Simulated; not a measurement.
CO: several calculations on one system

### Relaxation

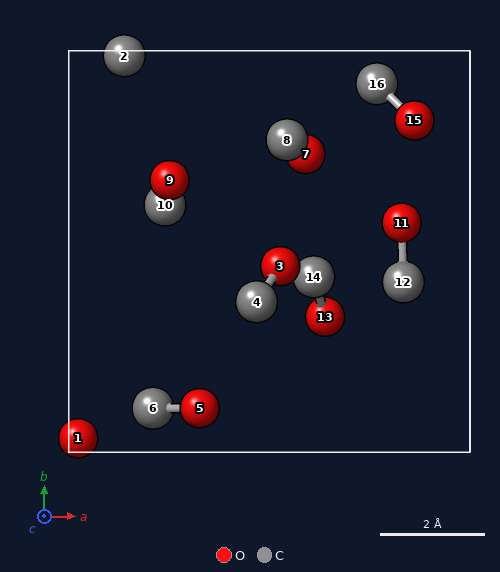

An amorphous cell of composition CO, before the relaxation. Style: ball-and-stick. Shown: the cell of the calculation, along the c axis.

The cell holds 8 CO. The run prepares the start of a later molecular dynamics calculation, from a guessed geometry.

Computed with DFT PBE-D3(BJ), scalar-relativistic, plane waves, PAW.

Input file:
```yaml
crystal:
  lattice:
    - [7.741753, 0.0, 0.0]
    - [0.0, 7.741753, 0.0]
    - [0.0, 0.0, 7.741753]
  atoms:
    - { symbol: O, position: [0.0240053, 0.0344437, 0.8510095] }
    - { symbol: C, position: [0.1388292, -0.0127798, 0.7693755] }
    - { symbol: O, position: [0.5274105, 0.4631452, 0.7602834] }
    - { symbol: C, position: [0.4684853, 0.3743888, 0.8638634] }
    - { symbol: O, position: [0.3266524, 0.1093896, 0.4535148] }
    - { symbol: C, position: [0.2103226, 0.1092272, 0.3610699] }
    - { symbol: O, position: [0.5902177, 0.7424187, 0.0771469] }
    - { symbol: C, position: [0.5441504, 0.7778972, 0.2138868] }
    - { symbol: O, position: [0.2516727, 0.6775597, 0.689025] }
    - { symbol: C, position: [0.2402007, 0.6153433, 0.5545771] }
    - { symbol: O, position: [0.8298453, 0.5714355, 0.8454935] }
    - { symbol: C, position: [0.8340352, 0.4237276, 0.8298874] }
    - { symbol: O, position: [0.6389163, 0.3370387, 0.1552192] }
    - { symbol: C, position: [0.6108588, 0.4365466, 0.2619416] }
    - { symbol: O, position: [0.8615186, 0.8260798, 0.4946126] }
    - { symbol: C, position: [0.7679787, 0.9172496, 0.4237813] }
basis:
  ecutwfc: 420.0
kpoints:
  mp_grid: { grid: [1, 1, 1] }
hamiltonian:
  xc: pbe
  dispersion: d3bj
scf:
  occupations: { method: fermi_dirac, width: 0.05 }
  lower_state_search: "off"
relax:
  f_tol: 0.3
  max_steps: 15
  adjacent_minimum: "off"
```

Launched with:
```bash
dft run input.yaml --threads 1 --pin off --max-ram 3072MiB --backend cpu --events-out ev --progress --plain --runs-dir out
```

Predict the outcome.

Answer. Over 9 accepted moves (12 points after the start) the energy falls by 1.140 eV per cell of the calculation. Largest force component: 1.7 eV/Å at the start, 0.07 eV/Å at the end. The line search rejected the trial step at point 9 of the run, counted from 0. 2 steps only repeated the SCF at the same geometry. The forces were under the threshold at step 7 (counted from 0), but the run went on from there. O3 moves most: 1.16 Å roughly along [−1 −3 1]. By element the largest moves are O 1.16 Å, C 1.04 Å. The cell doesn't change. Some distances before and after: O11–C12 1.150 → 1.135 Å, O13–C14 1.150 → 1.135 Å. The run took 22 s on 1 thread of Intel(R) Xeon(R) Platinum 8488C (Sapphire Rapids), with other jobs on the host, peak memory 0.49 GiB.

Final geometry:

```
CELL_PARAMETERS angstrom
7.74175 0.00000 0.00000
0.00000 7.74175 0.00000
0.00000 0.00000 7.74175
ATOMIC_POSITIONS crystal
O 0.95455 0.01023 0.94655
C 0.07766 0.99885 0.86767
O 0.50160 0.31968 0.79687
C 0.40391 0.30085 0.90461
O 0.30612 0.18257 0.43112
C 0.20181 0.10968 0.35837
O 0.52099 0.76511 0.99566
C 0.47707 0.83938 0.11431
O 0.31315 0.68486 0.59860
C 0.27837 0.63219 0.46620
O 0.88686 0.56045 0.85166
C 0.93576 0.44979 0.76888
O 0.71757 0.34665 0.21714
C 0.67737 0.42778 0.33247
O 0.84288 0.82776 0.49867
C 0.76942 0.94727 0.45590
```

The end point in the same view:

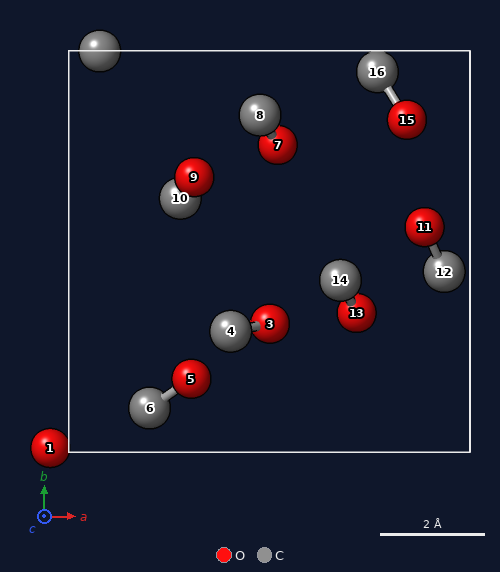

Limits of the set-up: the periodic images lie only 7.7 Å apart, so the values are limited by the cell's size.

### Dynamics

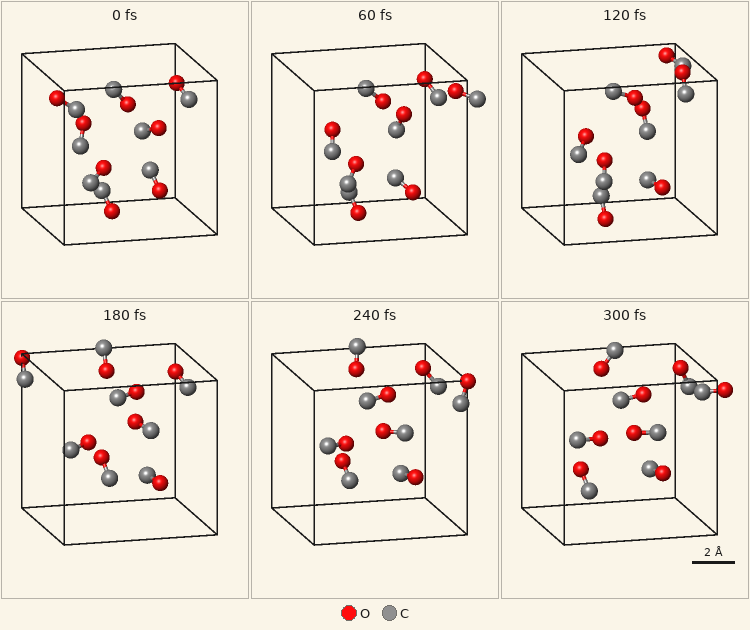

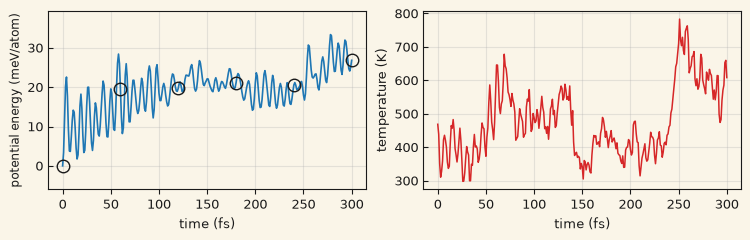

Molecular dynamics of a periodic cell with 8 CO at 0.802 g/cm³, 300 fs long. Frames and the history of the run. Style: ball-and-stick. Shown: the simulation cell, slightly off an axis. Atoms that leave the cell re-enter on the other side.

Method: DFT PBE-D3(BJ), scalar-relativistic, plane waves, PAW. Run with plane-wave cutoff 420 eV; k-point mesh 1 × 1 × 1; Fermi-Dirac smearing 0.05 eV; Langevin thermostat (NVT); set temperature 500 K; time step 1 fs; friction 0.02 per fs.

Question: What do the frames and curves show?

Answer: Over the second half the temperature averages 487 K (spread ±120 K). The potential energy in the second half lies on average 21.7 meV per atom above the first frame. Root-mean-square distances from the starting positions over the second half, with the common drift of all atoms taken out: O 0.90 Å, C 0.72 Å. The heavy atoms stay within a fraction of a molecule's size of their starting places; so short a run doesn't tell a liquid from a solid.

Limits of the set-up: the periodic images lie only 7.7 Å apart, so the values are limited by the cell's size.

The run took 7.6 min on 1 thread of Intel(R) Xeon(R) Platinum 8488C (Sapphire Rapids) (shared host), peak memory 0.51 GiB.

### Dynamics

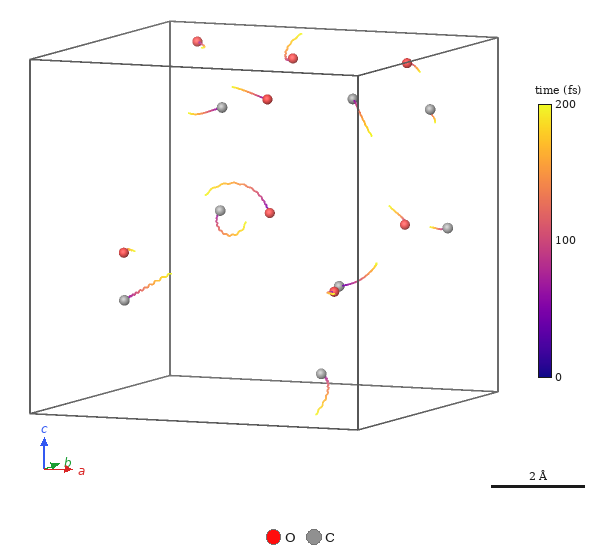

A Born-Oppenheimer molecular dynamics run of a periodic cell with 8 CO at 0.802 g/cm³, 200 fs long. It starts from the last geometry of an earlier run. Lines trace each atom's path, coloured by time; spheres stand at the starting positions. Seen slightly off an axis in the simulation cell.

Method: DFT PBE-D3(BJ), scalar-relativistic, plane waves, PAW. Settings: plane-wave cutoff 420 eV; k-point mesh 1 × 1 × 1; Fermi-Dirac smearing 0.05 eV; Nosé-Hoover thermostat (NVT); set temperature 500 K; time step 1 fs; thermostat time 100.0 fs.

Input
```yaml
crystal:
  lattice:
    - [7.741753, 0.0, 0.0]
    - [0.0, 7.741753, 0.0]
    - [0.0, 0.0, 7.741753]
  atoms:
    - { symbol: O, position: [0.08729953, -0.00853987, 0.9477097] }
    - { symbol: C, position: [-0.04137722, 0.06022516, 0.92602125] }
    - { symbol: O, position: [0.62271423, 0.23682705, 0.89023975] }
    - { symbol: C, position: [0.47926161, 0.24875667, 0.85965691] }
    - { symbol: O, position: [0.20231302, 0.19608021, 0.44255823] }
    - { symbol: C, position: [0.23676419, 0.11943212, 0.31797608] }
    - { symbol: O, position: [0.48628181, 0.73901543, -0.05450399] }
    - { symbol: C, position: [0.57401277, 0.73552735, 0.05962075] }
    - { symbol: O, position: [0.45393219, 0.64913621, 0.51741613] }
    - { symbol: C, position: [0.30509107, 0.64393274, 0.51803989] }
    - { symbol: O, position: [0.93712107, 0.49788153, 0.97894525] }
    - { symbol: C, position: [0.9979174, 0.52028194, 0.84857909] }
    - { symbol: O, position: [0.78001495, 0.34562403, 0.34282312] }
    - { symbol: C, position: [0.73465934, 0.48678885, 0.34086395] }
    - { symbol: O, position: [0.75016372, 0.92046901, 0.46873712] }
    - { symbol: C, position: [0.89537741, 0.88606358, 0.46965345] }
basis:
  ecutwfc: 420.0
kpoints:
  mp_grid: { grid: [1, 1, 1] }
hamiltonian:
  xc: pbe
  dispersion: d3bj
scf:
  occupations: { method: fermi_dirac, width: 0.05 }
  lower_state_search: "off"
  max_iter: 85
md:
  timestep: 1
  n_steps: 200
  ensemble: nvt_nose_hoover
  temperature: 500.0
  initial_velocities: zero
  seed: 697223
  nose_hoover: { tau: 100.0, chain_length: 1 }
```

Launched with:
```bash
dft run input.yaml --threads 1 --pin off --max-ram 3072MiB --backend cpu --events-out ev --progress --plain --runs-dir out
```

Q: Describe the motion.

A: In the second half of the run the atoms are, in the root-mean-square, this far from where they began (common drift taken out): C 0.80 Å, O 0.62 Å. The heavy atoms stay within a fraction of a molecule's size of their starting places; so short a run doesn't tell a liquid from a solid. Over the second half the temperature averages 534 K (spread ±208 K). The potential energy still changes at the end, so equilibrium isn't shown. The potential energy in the second half lies on average 5.3 meV per atom below the first frame. The conserved quantity stays between −0.31 and 0.8 meV per atom of its start. A straight-line fit has a slope that amounts to +0.38 meV per atom over 200 fs (1.0 % of the mean kinetic energy), and the ripple about it is 0.7 % of the kinetic energy's fluctuation. With a drift under 2 % and a ripple under 7 %, the integration is accurate. The atoms start at rest, so the thermostat has only the motion that the forces set off to work on.

Limits of the set-up: the periodic images lie only 7.7 Å apart, so the values are limited by the cell's size.

Cost: 4.5 min on 1 thread of Intel(R) Xeon(R) Platinum 8488C (Sapphire Rapids) (shared host), peak memory 0.51 GiB.
